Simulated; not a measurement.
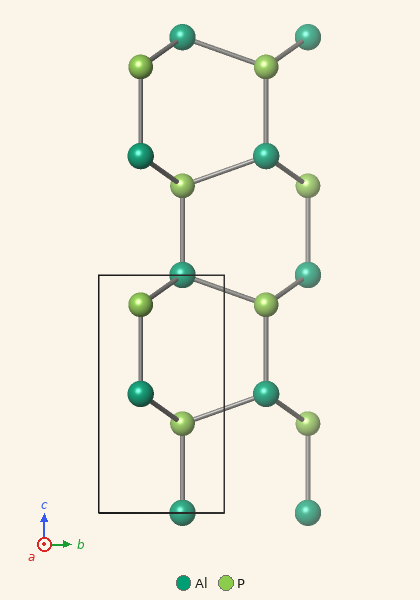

The picture looks along a close-packed row of the hexagonal mesh; c points upwards. Every atom sits on one of the three columns of the mesh; call them A, B, C in the order in which they first turn up. The sequence starts with the first layer at or above the cell's origin.

System AlP (space group P6_3mc, No. 186); source of the atomic positions: the geometry relaxed with DFT, PBE, PAW with the program's default frozen-core files, scalar-relativistic; the starting structure was generated, so it need not be a known form of this composition.

Question: Read off the stacking sequence over one period.

Answer: Al(A) – P(A) – Al(B) – P(B) (four layers in 6.38 Å).

Question: How are the P layers alone stacked?

Answer: P layers alone: AB, the hexagonal close-packed type.

Question: Which positions between or in the P layers do the other atoms fill?

Answer: Al: two tetrahedral sites, counted in one hexagonal cell.

Question: What short polytype symbol fits?

Answer: Polytype symbol 2H, the symbol of a tetrahedral polytype (number of double layers in the repeat and lattice).

The run behind this (4 atoms in its input) took 14 s on one thread (processor not recorded). Command: `dft run input.yaml --threads 1 --pin off --max-ram 3072MiB --backend cpu --events-out ev --progress --plain --runs-dir out`. The program was a development build.
